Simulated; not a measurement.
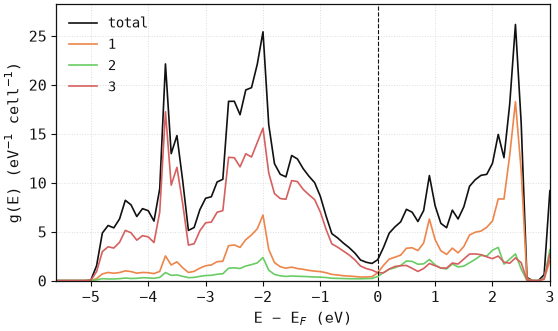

Density of states. Energies are counted from the Fermi level. The partial curves are projected on Löwdin-orthogonalised atomic shells.

Calculation on Hf3ZrTe8, space group P2/m (No. 10), 12 atoms in the cell.

Method: DFT PBEsol, scalar-relativistic, plane waves, PAW, no spin polarisation, 4×10×4 k mesh, 420 eV cutoff, Gaussian smearing of 0.1 eV.

Q: Assign each number in the legend. The candidates: Hf 5d, Te 5p, Zr 4d.

A: 1 is Hf 5d; 2 is Zr 4d; 3 is Te 5p.

Q: Metal or insulator, and how many states lie at the Fermi level?

A: It is a metal. The density of states at the Fermi level isn't well fixed here: it changes fast, and within 0.3 eV it runs from 1.8 to 5.5 per eV and cell.

The structure is an invented one, so it need not be a known or stable phase. Spin-orbit coupling is left out, which matters for Hf.

Run time: the PBEsol single point behind this (12 atoms in its input) needed 4.5 min (wall time) on 4 threads of Intel Xeon at 2.5 GHz (Skylake/Cascade Lake), with a peak memory of 4 GiB. The host was shared with other jobs. The program was a development build.
